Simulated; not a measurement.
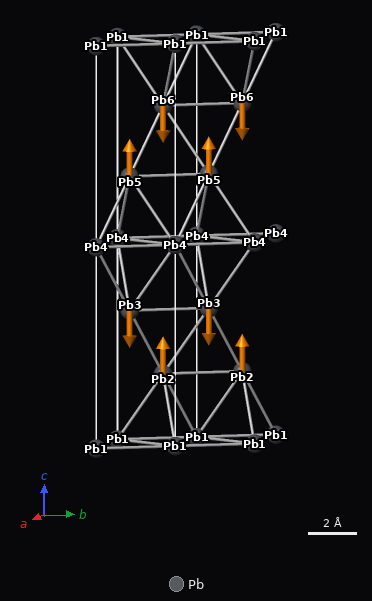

This is a relaxation of crystalline Pb (a generated structure, set up in P6_3/mmc). The starting structure is drawn; orange arrows show the displacements (the part carried along by the change of the cell is left out), 100 times their true length.

A ball-and-stick model of the cell of the calculation, repeated 1 × 2 × 1 with one cell outlined, seen slightly off an axis.

Case: stacking ABCACB.

These are results of DFT PBEsol, scalar-relativistic, plane waves, PAW, not measurements.

Input
```yaml
crystal:
  lattice:
    - [3.4724061162, 0.0, 0.0]
    - [-1.7362030581, 3.0071919089, 0.0]
    - [0.0, 0.0, 17.1764035441]
  atoms:
    - { symbol: Pb, position: [0.0, 0.0, 0.0] }
    - { symbol: Pb, position: [0.3333333333, 0.6666666667, 0.1666666667] }
    - { symbol: Pb, position: [0.6666666667, 0.3333333333, 0.3333333333] }
    - { symbol: Pb, position: [0.0, 0.0, 0.5] }
    - { symbol: Pb, position: [0.6666666667, 0.3333333333, 0.6666666667] }
    - { symbol: Pb, position: [0.3333333333, 0.6666666667, 0.8333333333] }
basis:
  ecutwfc: 420
kpoints:
  mp_grid: { grid: [15, 15, 3] }
hamiltonian:
  xc: pbesol
scf:
  occupations: { method: gaussian, width: 0.1 }
output:
  forces: true
  stress: true
  eigenvalues: true
  populations: true
relax:
  adjacent_minimum: "off"
  f_tol: 0.01
  max_steps: 45
  cell: { stress_tol: 0.05 }
```

Command:
```bash
dft run input.yaml --threads 1 --pin off --max-ram 2560MiB --backend cpu --events-out ev --progress --plain --runs-dir out
```

> What did the optimiser do to the structure, and how much energy did it gain?

After 4 accepted moves (6 points after the start) the energy has fallen by 13.9 meV per cell of the calculation. Largest force component: 0.067 eV/Å at the start, 0.00014 eV/Å at the end. Pressure: 0.19 GPa at the start and 0.00 GPa at the end. The line search rejected the trial step at point 4 of the run, counted from 0. At 1 point the geometry stayed and the basis and grid were re-selected for the new cell (energy shift of 0.1 meV per cell of the calculation at most each time). The largest moves relative to the cell, 0.016 Å, are those of Pb2, Pb3, Pb5 and Pb6. Pb2 goes along +c. The drawn cell changes as follows: a = b 3.472 → 3.512 Å (+1.2 %), c 17.176 → 16.837 Å (−2.0 %); the volume changes by +0.3 %. Near-neighbour distances that change, for instance: Pb2–Pb3 3.495 → 3.436 Å, Pb1–Pb1 3.472 → 3.512 Å, Pb1–Pb2 3.495 → 3.475 Å. The space group stays P6_3/mmc (No. 194). Cost: 3.3 min on 1 thread of Intel(R) Xeon(R) Platinum 8259CL CPU @ 2.50GHz (Skylake/Cascade Lake) (shared host), peak memory 0.78 GiB.
